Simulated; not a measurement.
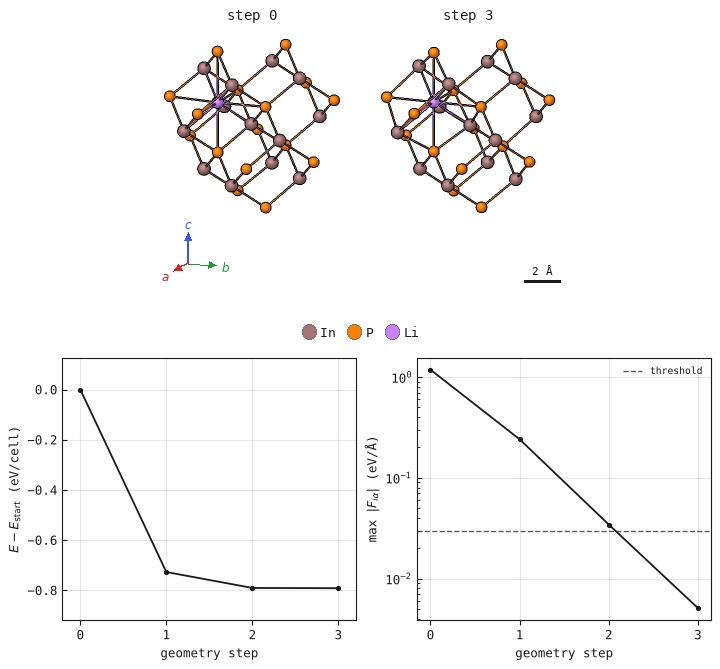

First and last geometry of a relaxation of a defect cell of composition In32P32Li (cell charge +1), with the history of the run. Style: ball-and-stick. Shown: the atoms within 5.0 Å of the atom that moves most (axes of the cell of the calculation (origin shifted)), slightly off an axis.

These are results of DFT, PBEsol, PAW, plane waves, not measurements. Settings: plane-wave cutoff 420 eV; k-point mesh 1 × 1 × 1; mesh shifted by (0.25, 0.25, 0.25); no spin polarisation; atoms relaxed in a fixed cell; force threshold 0.03 eV/Å; at most 80 steps.

Question: Did the run converge, and what did it change?

Answer: It converged. Over 3 geometry steps the energy falls by 0.792 eV per cell of the calculation. The largest force component goes from 1.2 to 0.0051 eV/Å. An In atom moves most: 0.19 Å along [−3 3 −2]. By element the largest moves are In 0.19 Å, P 0.14 Å, Li 0.03 Å. The lattice vectors keep their values. Some distances before and after: In–Li 2.514 → 2.718 Å, In–Li 2.540 → 2.717 Å, In–Li 2.559 → 2.731 Å, In–P 2.580 → 2.479 Å. Among the angles between lasting bonds that change: In–P–In 108.9° → 118.3°, In–P–In 109.6° → 118.7°, In–P–In 109.6° → 118.3°.

Limits of the set-up: the cell is charged, on a uniform background, and energies carry no finite-size correction.

Cost: the PBEsol relaxation behind this (65 atoms in its input) took 3.9 s of wall time on one NVIDIA GB200 GPU, with 8 threads of Arm Neoverse V2. The command was `dft run in.yaml --threads 8 --pin off --max-ram 118750MiB --runs-dir r --events-out ev --progress --plain --backend cuda --devices 0, --max-vram 170GiB`. The host was shared, so the time is rough. The program was a development build.
